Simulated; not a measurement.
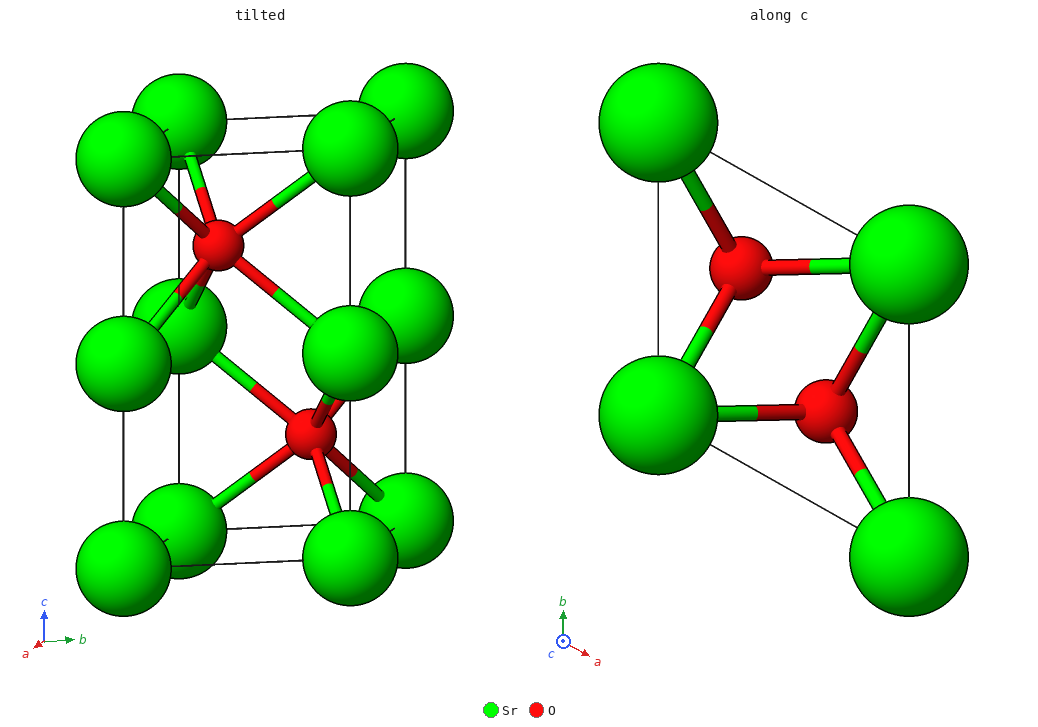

A ball-and-stick picture of a crystal structure, seen slightly off an axis and along the c axis. Thin lines show the unit cell, with boundary atoms drawn in all their periodic places.

SrO, a = 3.489 Å, b = 3.545 Å, c = 6.255 Å, α = 90.00°, β = 90.00°, γ = 119.48°. Strictly the space group is Cmcm (No. 63, within 0.01 Å). It is a distorted form of a primitive hexagonal structure, space group P6_3/mmc (No. 194) within 0.25 Å: nickel arsenide (NiAs) type. The initial geometry was a structure type filled with these elements by a generator (whether the compound takes this form wasn't checked). The cell was then strained or its atoms displaced on purpose. It went into a calculation with the program.

This one geometry was computed with an electronic-structure code (DFT, plane waves, PAW) at three levels of theory: PBE, HSE06 and r2SCAN. It was relaxed with r2SCAN and then strained.

Which level gives the highest pressure at this volume, and what does that say about its equilibrium volume?

Highest: PBE (3.8 GPa), which points to the largest equilibrium volume. Lowest, with the smallest volume: HSE06 (1.6 GPa) and r2SCAN (1.9 GPa). Levels within 0.5 GPa of each other can't be told apart.

How does the band gap change with the level of theory?

PBE: a gap of 3.42 eV, direct; r2SCAN: a gap of 3.95 eV, direct; HSE06: a gap of 4.94 eV, direct.

Collect the results in a table.

| level | cutoff (eV) | k-mesh of the run's cell | gap (eV) | pressure (GPa) |
| --- | --- | --- | --- | --- |
| PBE | 420 | 12×12×4 | 3.42 | 3.8 |
| HSE06 | 420 | 6×6×4 | 4.94 | 1.6 |
| r2SCAN | 500 | 12×12×4 | 3.95 | 1.9 |

Gaps are taken on the k-mesh, the band path or extra points of each run.

Wall time of the runs with 4 atoms in the input: PBE single point, 7 s; r2SCAN single point, 15 s; HSE06 single point, 2.3 min. They ran on 4 threads (processor not recorded). Launch command: `dft run input.yaml --threads 4 --pin off --max-ram 3686MiB --backend cpu --events-out ev --progress --plain --runs-dir out`. Each time covers all that its run computed. The program was a development build.
